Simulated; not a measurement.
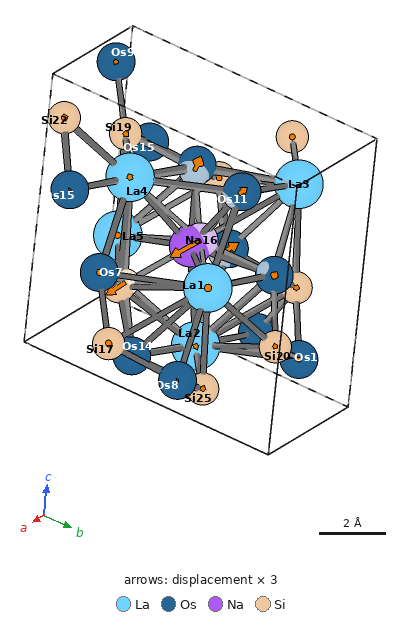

This is a relaxation of a defect cell of composition NaLa5Si9Os10. The starting structure is drawn faded, the final one solid; orange arrows show the displacements, magnified 3 times.

Style: ball-and-stick. Shown: the cell of the calculation (origin shifted), slightly off an axis.

Atoms near the defect were shaken at random by about 0.05 Å in each direction, so part of the fall in energy undoes that.

Computed with DFT PBE, scalar-relativistic, plane waves, PAW.

Input file:
```yaml
crystal:
  lattice:
    - [6.3572819053, -2.1190939684, 5.0242695127]
    - [-2.1190939684, -6.3572819053, -5.0242695127]
    - [2.1190939684, 6.3572819053, -5.0242695127]
  atoms:
    - { symbol: La, position: [0.8, 0.6, 0.2] }
    - { symbol: La, position: [0.2, 0.4, 0.8] }
    - { symbol: La, position: [0.4, 0.8, 0.6] }
    - { symbol: La, position: [0.6, 0.2, 0.4] }
    - { symbol: La, position: [0.0, 0.0, 0.0] }
    - { symbol: Os, position: [0.3153172579, 0.3623866662, 0.452479185] }
    - { symbol: Os, position: [0.7, 0.15, 0.05] }
    - { symbol: Os, position: [0.9, 0.55, 0.85] }
    - { symbol: Os, position: [0.1, 0.95, 0.65] }
    - { symbol: Os, position: [0.51112521, 0.7643368968, 0.268667011] }
    - { symbol: Os, position: [0.7031752555, 0.6570453549, 0.5555827634] }
    - { symbol: Os, position: [0.09786566, 0.4469564876, 0.1432735697] }
    - { symbol: Os, position: [0.3, 0.85, 0.95] }
    - { symbol: Os, position: [0.5, 0.25, 0.75] }
    - { symbol: Os, position: [0.9, 0.05, 0.35] }
    - { symbol: Na, position: [0.4052478306, 0.4396320183, 0.2387095674] }
    - { symbol: Si, position: [0.8, 0.2358660256, 0.8358660256] }
    - { symbol: Si, position: [1.0, 0.6358660256, 0.6358660256] }
    - { symbol: Si, position: [0.2, 0.0358660256, 0.4358660256] }
    - { symbol: Si, position: [0.6, 0.8358660256, 0.0358660256] }
    - { symbol: Si, position: [0.4100716049, 0.1662651779, 0.9680081204] }
    - { symbol: Si, position: [0.8, 0.9641339744, 0.5641339744] }
    - { symbol: Si, position: [1.0, 0.3641339744, 0.3641339744] }
    - { symbol: Si, position: [0.2, 0.7641339744, 0.1641339744] }
    - { symbol: Si, position: [0.6, 0.5641339744, 0.7641339744] }
basis:
  ecutwfc: 420
  xc_grid: 2
kpoints:
  mp_grid: { grid: [3, 3, 3], shift: [0.0, 0.0, 0.0] }
hamiltonian:
  xc: pbe
scf:
  occupations: { method: gaussian, width: 0.05 }
output:
  forces: true
  stress: false
  eigenvalues: true
relax:
  adjacent_minimum: "off"
  f_tol: 0.03
  max_steps: 40
```

Launched with:
```bash
dft run input.yaml --threads 8 --pin off --max-ram 14336MiB --backend cpu --events-out ev --progress --plain --runs-dir out
```

What happened in the run?

Answer. Over 4 geometry steps the energy falls by 1.630 eV per cell of the calculation. The largest force component goes from 3.9 to 0.022 eV/Å. The largest move is that of Na16, 0.37 Å along [0 −1 −1]. By element the largest moves are Na 0.37 Å, Si 0.25 Å, Os 0.22 Å, La 0.09 Å. The lattice vectors keep their values. Among the contacts that change: Os6–Na16 2.337 → 2.730 Å, La3–Na16 3.652 → 4.007 Å, Os11–Na16 2.417 → 2.730 Å, Os10–Na16 2.443 → 2.731 Å. The run took 110 s on 8 threads of Arm Neoverse V2, on a shared host, peak memory 3.1 GiB.

Limits of the set-up: the periodic images lie only 8.4 Å apart, so the values are limited by the cell's size.
